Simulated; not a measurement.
Convergence test: the plane-wave cutoff (density cutoff scaled with it) is varied and all else is held.
- system: InSb (Fm-3m, 2 atoms in the cell)
- method: DFT, PBE, PAW with the program's default frozen-core files, scalar-relativistic; 12×12×12 k-mesh, Fermi–Dirac smearing of 0.08 eV
ΔE is the free energy less its value at the largest setting, 800 eV.
Dashed lines or grey bands mark the tolerance: 1 meV/atom and 0.1 GPa.
On logarithmic panels, open markers lie below the reference value and filled ones above.
The pressure holds the program's Pulay correction for the finite basis; without it, low cutoffs would be much further off.
Values: 150 eV, 200 eV, 350 eV, 500 eV and 800 eV.

### How do the results converge (to 1 meV/atom and 0.1 GPa)?

The free energy is within 1 meV/atom of the largest setting's value from 500 eV on. It is off by 67000 meV/atom at 150 eV, 9300 meV/atom at 200 eV and 4.8 meV/atom at 350 eV (always above it). The pressure is within 0.1 GPa of the largest setting's value from 350 eV on. It is off by 2.9 GPa at 150 eV and 8.2 GPa at 200 eV. The smaller bases give higher energies, which fall towards the limit as the basis grows.

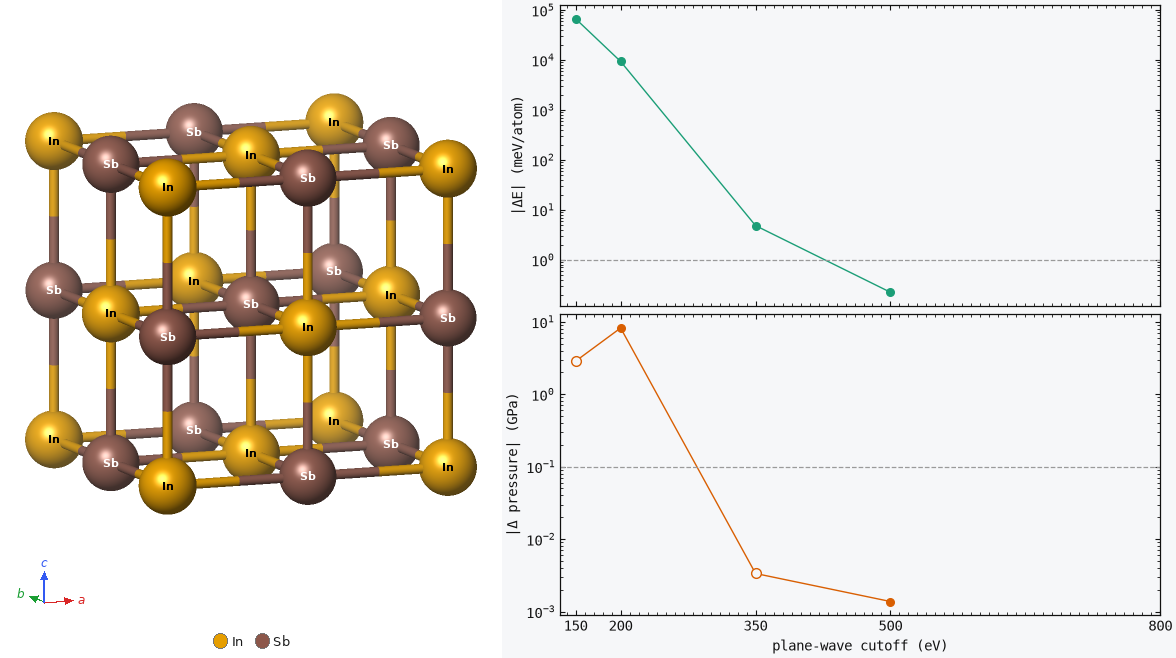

Beside the plot: the structure in its conventional cell.

Cost: 5 timed runs behind this (inputs of 2 atoms) took 3.5 to 10 s of wall time each (median 4.9 s), on one thread (processor not recorded). The program was a development build.
